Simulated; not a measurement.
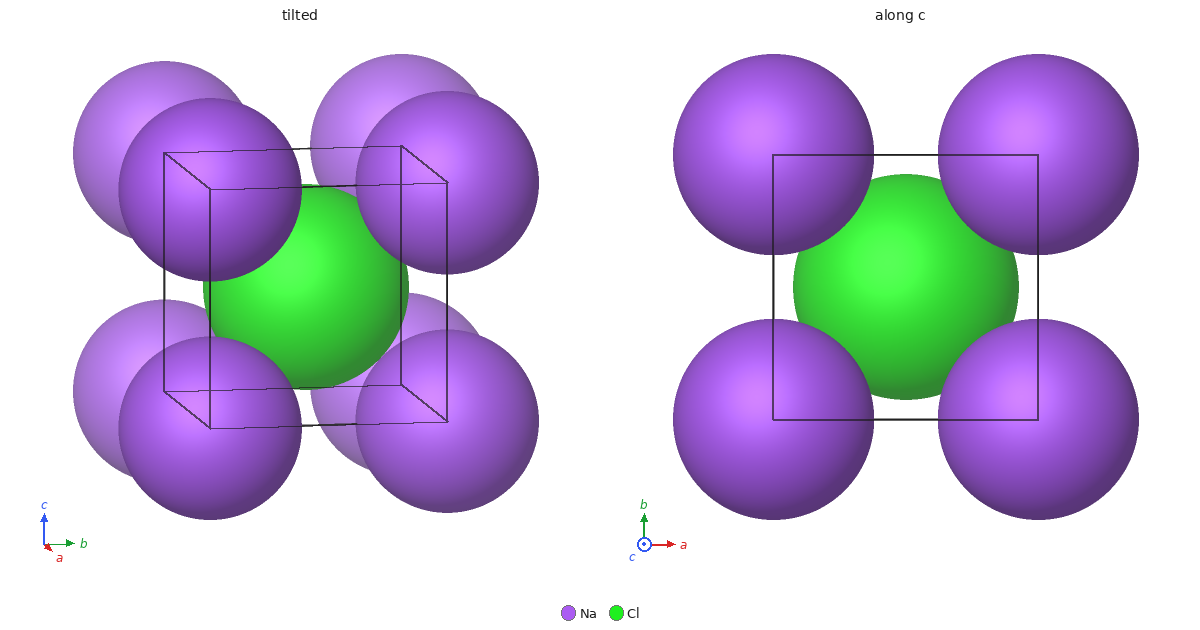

Shown here is a space-filling view of the crystal, taken slightly off an axis and along the c axis. The parallelepiped is the conventional unit cell.

NaCl, caesium chloride (CsCl, B2) type, space group Pm-3m (No. 221), a = 3.447 Å, b = 3.447 Å, c = 3.447 Å, α = 90.00°, β = 90.00°, γ = 90.00°. The structure comes from a structure type filled with these elements by a generator (whether the compound takes this form wasn't checked). The cell was then strained or its atoms displaced on purpose. It went into a calculation with the program.

This one geometry was computed with an electronic-structure code (DFT, plane waves, PAW) at three levels of theory: r2SCAN, HSE06 and PBE. It was relaxed with r2SCAN and then strained.

Question: How does the band gap change with the level of theory?

Answer: PBE: a gap of 4.14 eV, indirect; r2SCAN: a gap of 4.96 eV, indirect; HSE06: a gap of 5.47 eV, indirect.

Question: Collect the results in a table.

Answer:
| level | cutoff (eV) | k-mesh of the run's cell | gap (eV) | pressure (GPa) |
| --- | --- | --- | --- | --- |
| r2SCAN | 500 | 8×8×8 | 4.96 | 0.3 |
| HSE06 | 420 | 6×6×6 | 5.47 | 0.9 |
| PBE | 420 | 8×8×8 | 4.14 | 1.5 |

Gaps are taken on the k-mesh, the band path or extra points of each run.

Wall times with 2 atoms in the input: PBE single point, 0.66 s; r2SCAN single point, 1.3 s; HSE06 single point, 17 s. They ran on 4 threads (processor not recorded). This isn't a like-for-like benchmark. The program was a development build.
